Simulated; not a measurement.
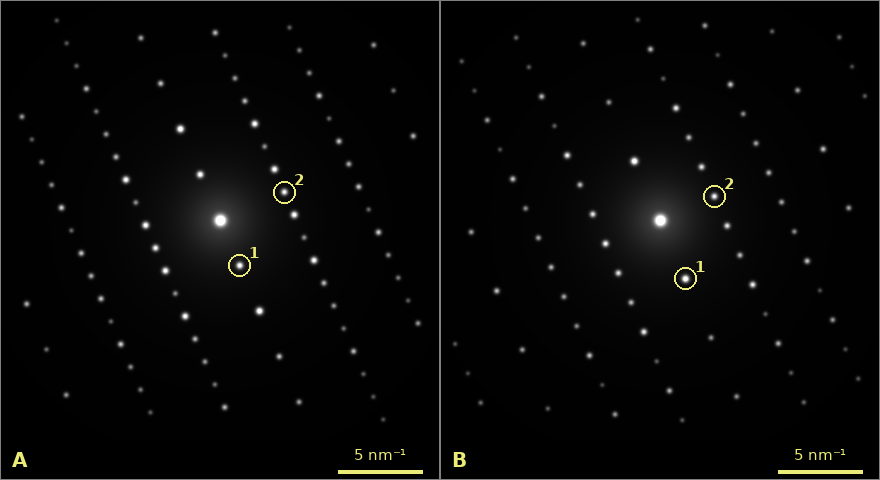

Kinematic electron diffraction patterns (120 kV, B = 0.5 Å², same scale) along [1-10] of the run's own cell, for the start and the end of one relaxation of CuF with DFT, PAW plane waves, pbesol, spin-orbit. k mesh 7×7×4. The start is a generated model structure, and the relaxation ends in the nearest stationary point of its symmetry, not necessarily the ground state. Spot 1 is 0 0 -2 and spot 2 is 1 1 0 in both.

Start structure:

```
Cu F
1.0
     1.63067    2.82440    0.00000
    -1.63067    2.82440    0.00000
     0.00000    0.00000    5.22292
Cu F
2 2
Cartesian
  0.0000 1.8829 0.0000
  0.0000 3.7659 2.6115
  0.0000 1.8829 1.9957
  0.0000 3.7659 4.6071
```

Which pattern belongs to the start structure, and which to the relaxed one?

Answer. B is the start: its cell gives d(1) = 2.611 Å, d(2) = 2.824 Å and an angle of 90.0°. A is the relaxed structure, with d(1) = 3.377 Å (+29.3 %), d(2) = 2.385 Å (-15.5 %) and 90.0°.

Name reflections whose intensity changes strongly on relaxation.

Answer. 0 0 4 goes from 8.3 to 100 % of the strongest spot; 1 1 4 goes from 1.7 to 17 % of the strongest spot; 0 0 6 goes from 7.3 to 20 % of the strongest spot.

What did the relaxation do to the structure and the energy?

Answer. The volume changed by -7.8 % to 11.09 Å³ an atom; with the mean shift removed, the atoms moved by up to 0.34 Å relative to the cell; the space group stayed P6_3mc (No. 186); the free energy fell by 210 meV an atom. Relaxed cell: a = 2.754 Å, b = 2.754 Å, c = 6.754 Å, α = 90.00°, β = 90.00°, γ = 60.00°.

Timing: the run behind this (4 atoms in its input) took 8.3 min (wall time) on 2 threads of Arm Neoverse V2. Command: `dft run input.yaml --threads 2 --pin off --max-ram 3584MiB --backend cpu --events-out ev --progress --plain --runs-dir out`. The host was shared with other jobs. The program was a development build.
